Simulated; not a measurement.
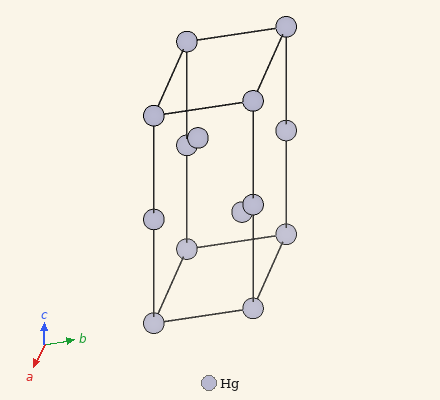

The structure, seen along [311]; the drawing may span several cells.

Structure (in its standard cell), the input geometry of an electronic-structure calculation (not necessarily at equilibrium); the starting structure was generated, so it need not be a known form of this composition:

```
CELL_PARAMETERS angstrom
5.27606 0.00000 0.00000
-2.63803 4.56920 0.00000
0.00000 0.00000 17.17234
ATOMIC_POSITIONS crystal
Hg 0.00000 0.00000 0.00000
Hg 0.00000 0.00000 0.50000
Hg 0.33333 0.66667 0.25000
Hg 0.66667 0.33333 0.75000
```

Q: Predict the [311] zone-axis pattern (200 kV, kinematic, B = 0.3 Å²).

A: The spots form an oblique net whose two shortest vectors correspond to d = 4.42 Å and 4.03 Å, 72.2° apart. They are 0 1 -1 and -1 1 2. The pattern has symmetry 2. A glide plane extinguishes reflections such as 1 -2 -1, 2 -1 -5; reflections such as 0 3 -3 are allowed by the space group but vanish because the atoms sit on special positions.

Strongest reflections with d > 1.36 Å, one of each family (|F|² from tabulated Gaussian fits of the electron scattering factors, times a small damping for the curvature of the Ewald sphere):

```json
{"hkl": "1 -1 -2", "d (Å)": "4.034", "I (strongest = 100)": "100"}
{"hkl": "1 1 -4", "d (Å)": "2.248", "I (strongest = 100)": "96"}
{"hkl": "0 2 -2", "d (Å)": "2.208", "I (strongest = 100)": "53"}
{"hkl": "2 0 -6", "d (Å)": "1.786", "I (strongest = 100)": "38"}
{"hkl": "0 1 -1", "d (Å)": "4.416", "I (strongest = 100)": "35"}
{"hkl": "1 0 -3", "d (Å)": "3.571", "I (strongest = 100)": "30"}
```

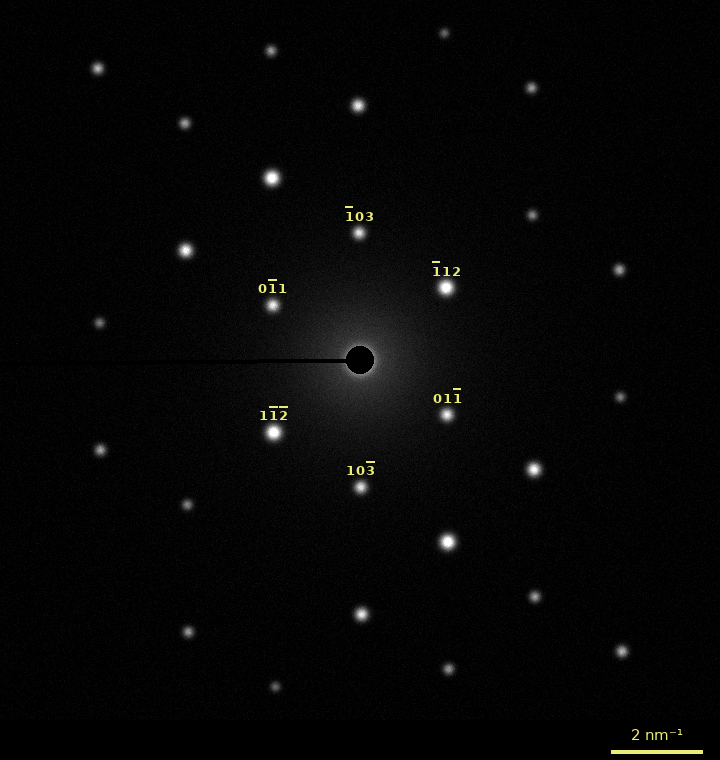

Calculated pattern, seen from the source side with [311] pointing towards the source.

The calculation behind this (4 atoms in its input) took 7.3 s on 2 threads of Intel Xeon Platinum 8488C (Sapphire Rapids). The command was `dft run input.yaml --threads 2 --pin off --max-ram 5120MiB --backend cpu --events-out ev --progress --plain --runs-dir out`. The host was shared, and the program was a development build.
